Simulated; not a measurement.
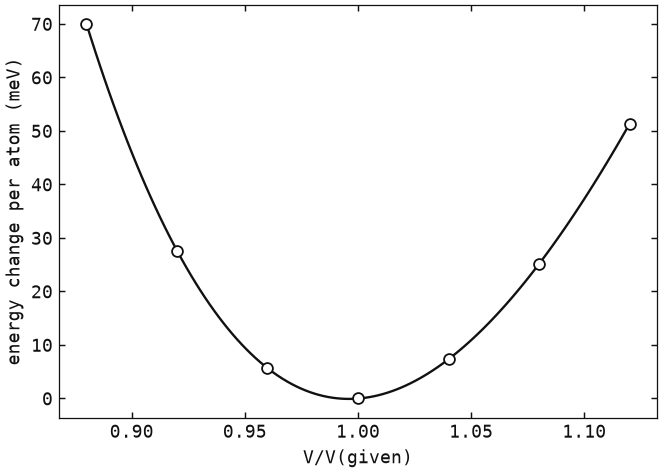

The picture above shows the energy change per atom against V/V(given) for Al, space group Im-3m (No. 229).

The given structure:
```cif
data_structure
_symmetry_space_group_name_H-M 'P 1'
_symmetry_Int_Tables_number 1
_cell_length_a 2.7633
_cell_length_b 2.7633
_cell_length_c 2.7633
_cell_angle_alpha 109.471
_cell_angle_beta 109.471
_cell_angle_gamma 109.471
_cell_volume 16.24
loop_
_atom_site_label
_atom_site_type_symbol
_atom_site_fract_x
_atom_site_fract_y
_atom_site_fract_z
_atom_site_occupancy
Al1 Al 0.00000 0.00000 0.00000 1
```

Calculation: plane-wave DFT, scalar-relativistic PAW made under PBE with cores redone for the functional, no dispersion; the given relaxed cell is scaled uniformly, energy at zero smearing counts from the unscaled cell, pressure at the given Fermi-Dirac smearing is positive in compression. Level: r2SCAN, no spin polarisation.

- wave cutoff: 500 eV
- smearing width: 0.1 eV
- k mesh: 16×16×16

V(given) is 16.24 Å³/atom.

From this curve and the settings, what does the calculation give for the pressure at the same points?

The pressure falls from 13.44 GPa at V/V(given) 0.88 to −7.36 GPa at 1.12, and changes sign near 1.00.

```
V/V(given)  pressure (GPa)
      0.88           13.44
      0.92            7.84
      0.96            3.35
      1.00           -0.26
      1.04           -3.16
      1.08           -5.49
      1.12           -7.36
```

Time and hardware: 7 timed runs behind this (r2SCAN equation of state) took 2 to 4.4 s of wall time each (median 3.8 s), on one thread of Intel Xeon Platinum 8259CL (Skylake/Cascade Lake). Launch command: `dft run input.yaml --threads 1 --pin off --max-ram 3584MiB --backend cpu --events-out ev --progress --plain --runs-dir out`. The hosts were shared, and the program was a development build.
